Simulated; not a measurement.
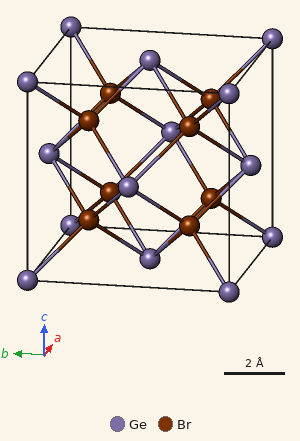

Lattice vibrations of crystalline GeBr₂ (a generated structure) at a fixed volume, at the zone centre. A ball-and-stick model of the conventional cell (4 times the calculation's cell), seen from a free direction. Lengths and directions refer to the drawn axes.

These are results of DFT PBEsol, spin-orbit coupling, plane waves, PAW, not measurements. Settings: plane-wave cutoff 420 eV; k-point mesh 8 × 8 × 8; occupations fixed; spin-orbit.

Frequencies are those without the non-analytic (LO–TO) term.

**List the optical modes.**

The calculation's cell holds 3 atoms, so there are 6 optical modes, in 2 levels. The optical modes span T₁u + T₂g. One level is unstable (imaginary frequency).

```csv
level,symmetry,frequency (cm⁻¹),activity
1,T₁u,51i,infrared-active
2,T₂g,125,Raman-active
```

The displacement patterns (one member of each degenerate set):

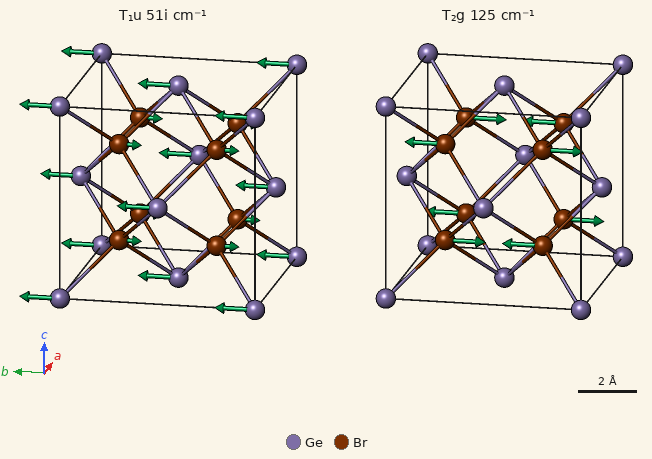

The PBEsol phonon run with spin-orbit coupling behind this took 13 min of wall time on one thread of AMD EPYC 7R43 (Zen 3), with a peak memory of 2 GiB. The host was shared, and the program was a development build.
